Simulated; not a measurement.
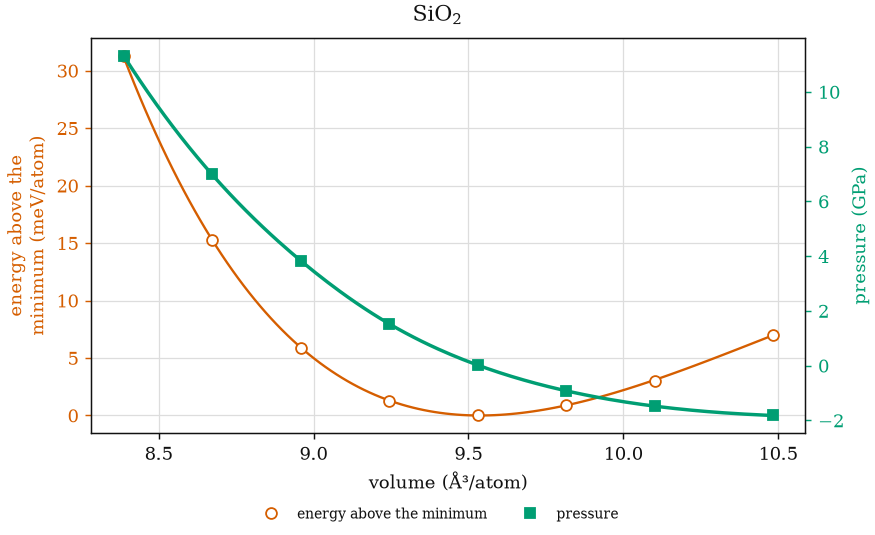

The picture above shows the energy above the minimum and pressure against volume for SiO₂, space group R-3m (No. 166) (cell built by us, not taken from a database).

Cell as given: a = 4.828 Å, b = 4.828 Å, c = 4.828 Å, α = 32.32°, β = 32.32°, γ = 32.32°; 3 atoms.

How it was computed, with an electronic-structure code: third-order Birch-Murnaghan fit to density functional energies at scaled volumes of the given relaxed cell, shape and atoms relaxed at each volume (as far as symmetry leaves them free); energies count from the fitted minimum; plane waves with PAW datasets, Γ-centred k mesh. Level: PBE with D3(BJ), no spin polarisation.

wave cutoff 420 eV; k mesh 12×12×12; occupations Gaussian; smearing width 0.02 eV.

Give the fitted equation-of-state parameters.

Answer. A third-order Birch–Murnaghan fit gives V0 = 9.54 Å³/atom, B0 = 40.2 GPa.

What does the pressure do across the range?

Answer. It falls from 11.32 GPa at volume 8.387 Å³/atom to −1.82 GPa at 10.483 Å³/atom, and changes sign near 9.54 Å³/atom.

Caveats: pressure derivative unusual.

The computed values:

```tsv
volume (Å³/atom)	energy above the minimum (meV/atom)	pressure (GPa)
8.387	31.3	11.32
8.672	15.3	6.99
8.958	5.9	3.84
9.244	1.3	1.53
9.530	0.0	0.02
9.816	0.9	-0.92
10.102	3.0	-1.48
10.483	7.0	-1.82
```

Wall-clock times with 3 atoms in the input, where recorded: PBE+D3(BJ) fixed-volume relaxation (7 runs), 14 to 25 s each; PBE+D3(BJ) cell relaxation, 22 s. They ran on one thread of AMD EPYC 7R43 (Zen 3). Each time covers all that its run computed. The hosts were shared, so the times are rough. The program was a development build.
